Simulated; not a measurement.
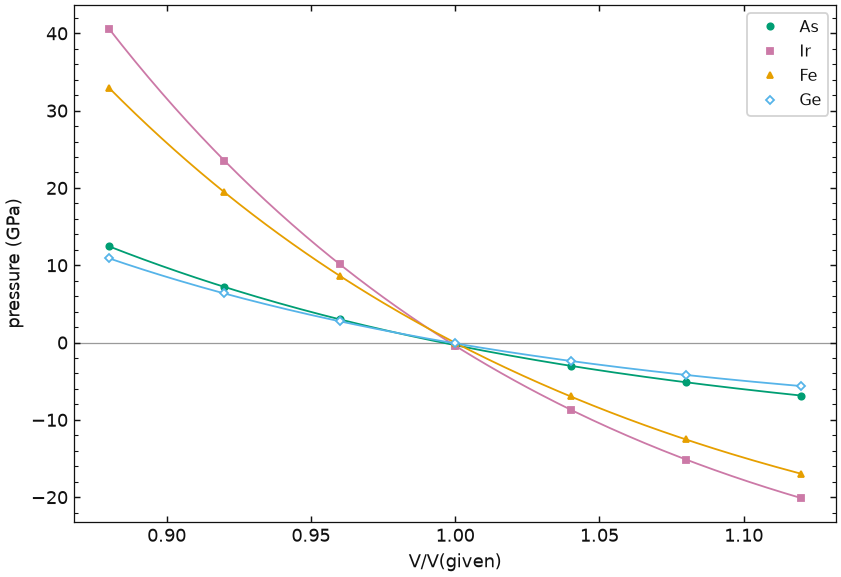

Plotted: pressure against V/V(given), with one curve for each element, for As, Fe, Ge and Ir (all in space group Pm-3m (No. 221)).

Computed with an electronic-structure code: plane-wave DFT, scalar-relativistic PAW made under PBE with cores redone for the functional, no dispersion; the given relaxed cell is scaled uniformly, energy at zero smearing counts from the unscaled cell, pressure at the given Fermi-Dirac smearing is positive in compression. Level: revPBE, no spin polarisation.

wave cutoff 420 eV; smearing width 0.1 eV.

Settings that differ: As: k mesh 13×13×13; Ir: k mesh 14×14×14; Fe: k mesh 15×15×15; Ge: k mesh 13×13×13; V(given) differs: As 20.75 Å³/atom, Ir 17.20 Å³/atom, Fe 11.89 Å³/atom, Ge 20.35 Å³/atom.

**Order the curves by fitted bulk modulus, smallest first.**

Ge 64, As 77, Fe 197, Ir 236 GPa.

**For As: read off the course of the pressure.**

It falls from 12.45 GPa at V/V(given) 0.88 to −6.86 GPa at 1.12, and changes sign near 1.00.

**For Ir: read off the course of the pressure.**

It falls from 40.61 GPa at V/V(given) 0.88 to −20.13 GPa at 1.12, and changes sign near 1.00.

**For Fe: read off the course of the pressure.**

It falls from 32.96 GPa at V/V(given) 0.88 to −16.98 GPa at 1.12, and changes sign near 1.00.

Note: held non-magnetic: a magnetic state may lie lower (Fe).

Time and hardware: 28 timed runs behind this (revPBE equation of state) took 0.42 to 1.2 s of wall time each (median 0.74 s), on 2 threads of Arm Neoverse V2 (where recorded). Some hosts were shared with other jobs. The program was a development build.
